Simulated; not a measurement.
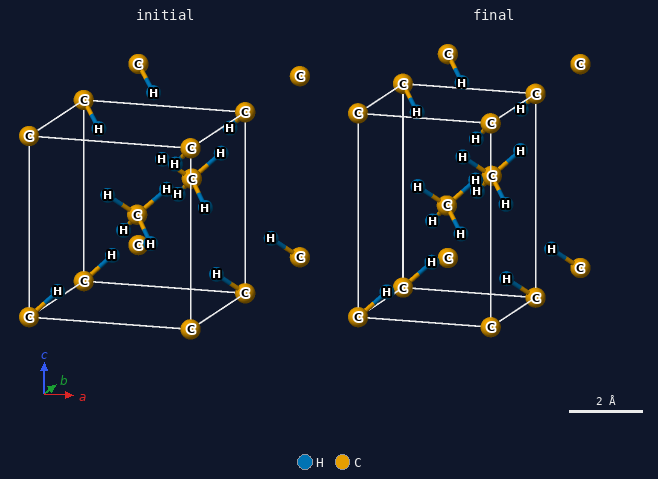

The structure of crystalline H4C (built on the Pd4S-114 type type) before (left) and after (right) a relaxation, at one scale.

The picture is a ball-and-stick view of the cell of the calculation, repeated 1 × 2 × 1 with one cell outlined, seen slightly off an axis.

Theory: DFT, r2SCAN+rVV10, plane waves, PAW.

Input file:
```yaml
crystal:
  lattice:
    - [4.7146713108, 0.0, 0.0]
    - [0.0, 4.7146713108, 0.0]
    - [0.0, 0.0, 5.1390926113]
  atoms:
    - { symbol: H, position: [0.8618619824, 0.130946372, 0.8766693711] }
    - { symbol: H, position: [0.630946372, 0.3618619824, 0.3766693711] }
    - { symbol: H, position: [0.369053628, 0.6381380176, 0.3766693711] }
    - { symbol: H, position: [0.869053628, 0.8618619824, 0.1233306289] }
    - { symbol: H, position: [0.3618619824, 0.369053628, 0.6233306289] }
    - { symbol: H, position: [0.6381380176, 0.630946372, 0.6233306289] }
    - { symbol: H, position: [0.1381380176, 0.869053628, 0.8766693711] }
    - { symbol: H, position: [0.130946372, 0.1381380176, 0.1233306289] }
    - { symbol: C, position: [0.5, 0.5, 0.5] }
    - { symbol: C, position: [0.0, 0.0, 0.0] }
kpoints:
  mp_grid: { grid: [6, 6, 4] }
hamiltonian:
  xc: r2scan
  dispersion: rvv10
scf:
  occupations: { method: fermi_dirac, width: 0.03 }
relax:
  f_tol: 0.01
  cell: {}
  max_steps: 120
```

Launched with:
```bash
dft run input.yaml --threads 4 --pin off --max-ram 4608MiB --backend cpu --events-out ev --progress --plain --runs-dir out
```

### Describe what moved and what it gained.

The largest moves relative to the cell, 0.18 Å, are those of 8 atoms (H1, H2, H3, H4 and others). H3 goes roughly along [−2 2 1]. C stays in place. The volume changes by −24.1 %, with a = b 4.715 → 3.871 Å (−17.9 %), c 5.139 → 5.784 Å (+12.5 %). Near-neighbour distances that change, for instance: H1–C10 1.099 → 1.089 Å. Within 0.06 Å the space group is I-42m at the start and I-42m at the end; at a tighter tolerance it can be lower. The energy falls by 7.6 meV per atom in 14 accepted moves (16 points after the start). Largest force component: 0.19 eV/Å at the start, 0.0009 eV/Å at the end. Pressure: −1.67 GPa at the start and 0.01 GPa at the end. At 2 points the geometry stayed and the basis and grid were re-selected for the new cell (energy shift of 0.4 meV per atom at most each time). Cost: 71 s on 4 threads of Arm Neoverse V1, with other jobs on the host, peak memory 0.66 GiB.
